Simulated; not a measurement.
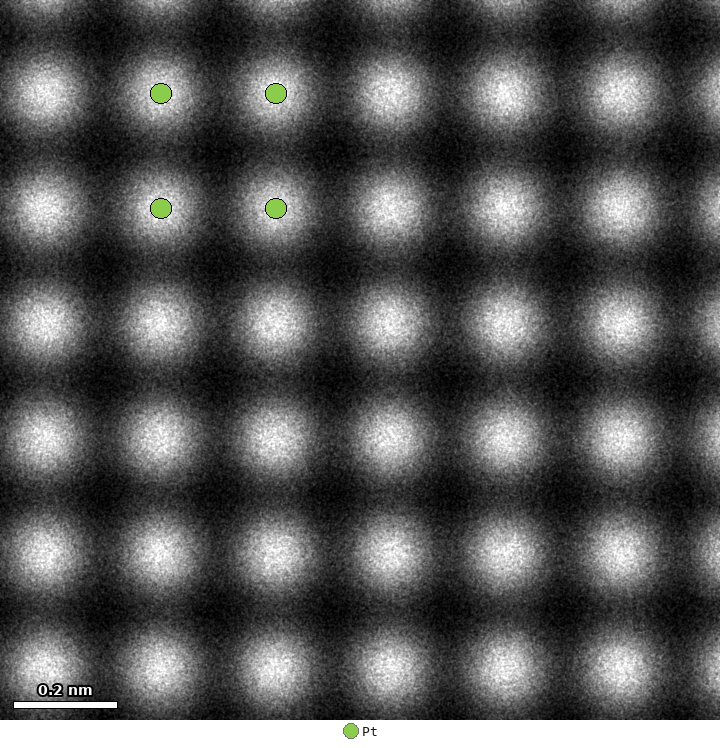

Integrated-DPC-like image of Pt (Im-3m, No. 229) along [001]. Simulated as the projected potential of neutral atoms (B = 0.5 Å²) blurred by a 1.06 Å probe, the thin-sample limit of integrated differential phase contrast. Shot noise was added. Structure used: the geometry relaxed with DFT, PBE, plane waves (420 eV) with PAW, scalar-relativistic; the starting structure was generated, so it need not be a known form of this composition.

Coloured dots in one corner mark the columns of the model.

Question: What can be read from this image?

Answer: The columns repeat on a square net with a repeat of 2.24 Å (plane group p4mm). All columns are alike (Pt). The shortest distance between visible columns is 2.24 Å in projection. Along the beam the structure repeats every 3.16 Å (by the cell; the image doesn't show it).

Timing: the PBE relaxation behind this took 15 s on one thread of Intel Xeon Platinum 8259CL (Skylake/Cascade Lake). The host was shared with other jobs. The program was a development build.
